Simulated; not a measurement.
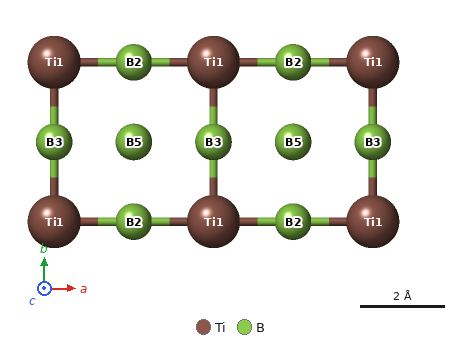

This is the input geometry for a relaxation of crystalline TiB₄ (a generated structure, set up in Pm-3m) (coarse preliminary run). A ball-and-stick model of the cell of the calculation, repeated 2 × 1 × 1 with one cell outlined, seen along the c axis.

Level of theory: DFT PBE, scalar-relativistic, plane waves, PAW.

The input:
```yaml
crystal:
  lattice:
    - [3.81441922, 0.0, 0.0]
    - [0.0, 3.81441922, 0.0]
    - [0.0, 0.0, 3.81441922]
  atoms:
    - { symbol: Ti, position: [0.0, 0.0, 0.0] }
    - { symbol: B, position: [0.5, 0.0, 0.0] }
    - { symbol: B, position: [0.0, 0.5, 0.0] }
    - { symbol: B, position: [0.0, 0.0, 0.5] }
    - { symbol: B, position: [0.5, 0.5, 0.5] }
basis:
  ecutwfc: 420
kpoints:
  mp_grid: { grid: [4, 4, 4] }
hamiltonian:
  xc: pbe
scf:
  occupations: { method: gaussian, width: 0.1 }
  lower_state_search: "off"
output:
  forces: true
  stress: true
  eigenvalues: true
relax:
  adjacent_minimum: "off"
  f_tol: 0.04
  max_steps: 70
  cell: { stress_tol: 0.4 }
```

Run as
```bash
dft run input.yaml --threads 1 --pin off --max-ram 2560MiB --backend cpu --events-out ev --progress --plain --runs-dir out
```

Predict the outcome.

Answer. The energy falls by 211 meV per atom in 4 accepted moves (6 points after the start). All forces vanish by symmetry, so only the cell relaxes. Pressure: 22.22 GPa at the start and −0.06 GPa at the end. The SCF was repeated twice at an unchanged geometry on a basis and grid sized afresh for the cell, which shifted the energy by 8.5 meV per atom at most. The atoms keep their places relative to the cell (all moves are under 0.005 Å). Cell: a = b = c 3.814 → 4.210 Å (+10.4 %). Volume +34.5 %. Near-neighbour distances that change, for instance: Ti1–B2 1.907 → 2.105 Å. The space group stays Pm-3m (No. 221).

The structure at the end:

```
Ti B
1.0
     4.21009    0.00000    0.00000
     0.00000    4.21009    0.00000
     0.00000    0.00000    4.21009
Ti B
1 4
Direct
  0.00000 0.00000 0.00000
  0.50000 0.00000 0.00000
  0.00000 0.50000 0.00000
  0.00000 0.00000 0.50000
  0.50000 0.50000 0.50000
```

After the run, drawn alike:

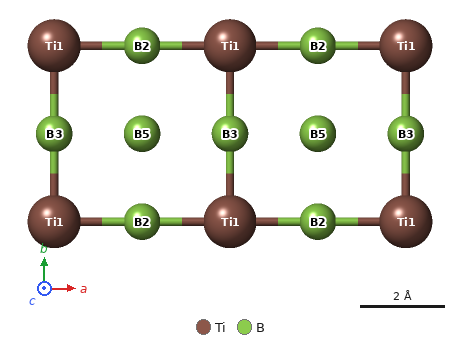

Limits of the set-up: the k-point mesh may be coarse for a cell with partly filled bands.

Time and hardware: the PBE cell relaxation behind this (5 atoms in its input) took 7.3 s on one thread of Arm Neoverse V1, with a peak memory of 0.31 GiB. The host was shared, so the time is rough. The program was a development build.
